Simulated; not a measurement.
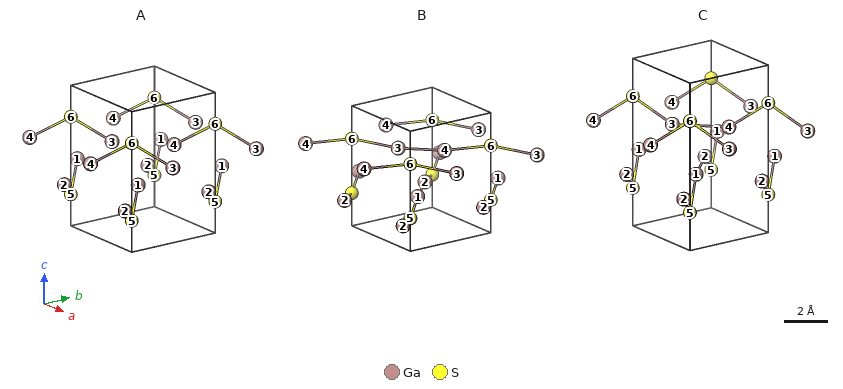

3 geometries from one relaxation of a crystal of Ga₂S (built on the random type) (coarse preliminary run), in shuffled order. The picture is a ball-and-stick view of the cell of the calculation, seen from a free direction.

Case: random cell with space group P-42m (No. 111).

Level of theory: DFT PBE, scalar-relativistic, plane waves, PAW. Settings: plane-wave cutoff 420 eV; k-point mesh 4 × 4 × 4; occupations gaussian; smearing width 0.1 eV; no spin polarisation; cell and atoms relaxed; force threshold 0.04 eV/Å; at most 70 steps.

### Order the frames from highest to lowest energy.

B, A, C. They are steps 0, 5, 18, at +3.315 eV per cell of the calculation, +0.300 eV per cell of the calculation relative to the last. The largest moves relative to the cell, 0.49 Å, are those of Ga1, Ga2, Ga3 and Ga4. Ga3 goes along [−1 −1 −1]. By element the largest moves are Ga 0.49 Å, S 0.39 Å. Cell: a = b 4.732 → 4.613 Å (−2.5 %), c 6.016 → 8.393 Å (+39.5 %). Volume +32.6 %. Near-neighbour distances that change, for instance: S5–S6 2.727 → 4.592 Å, Ga1–Ga2 2.231 → 2.727 Å, Ga1–S5 2.260 → 2.302 Å. Bond angles that change, for instance: Ga1–S5–Ga2 161.6° → 111.1°, Ga2–Ga1–S5 170.8° → 145.6°. The space group stays P-42m (No. 111). Over 14 accepted moves (18 points after the start) the energy falls by 3.315 eV per cell of the calculation. The largest force component goes from 1.8 to 0.0086 eV/Å. Pressure: 10.79 GPa at the start and 0.07 GPa at the end. The line search rejected the trial steps at points 14, 16 of the run, counted from 0. At 2 points the geometry stayed and the basis and grid were re-selected for the new cell (energy shift of 0.108 eV per cell of the calculation at most each time).

Limits of the set-up: without a dispersion correction the spacing of layers or molecules that only dispersion holds together is unreliable.

The PBE cell relaxation behind this (6 atoms in its input) needed 3.7 min of wall time on one thread of Arm Neoverse V2, with a peak memory of 0.4 GiB. The command was `dft run input.yaml --threads 1 --pin off --max-ram 2560MiB --backend cpu --events-out ev --progress --plain --runs-dir out`. The host was shared with other jobs. The program was a development build.
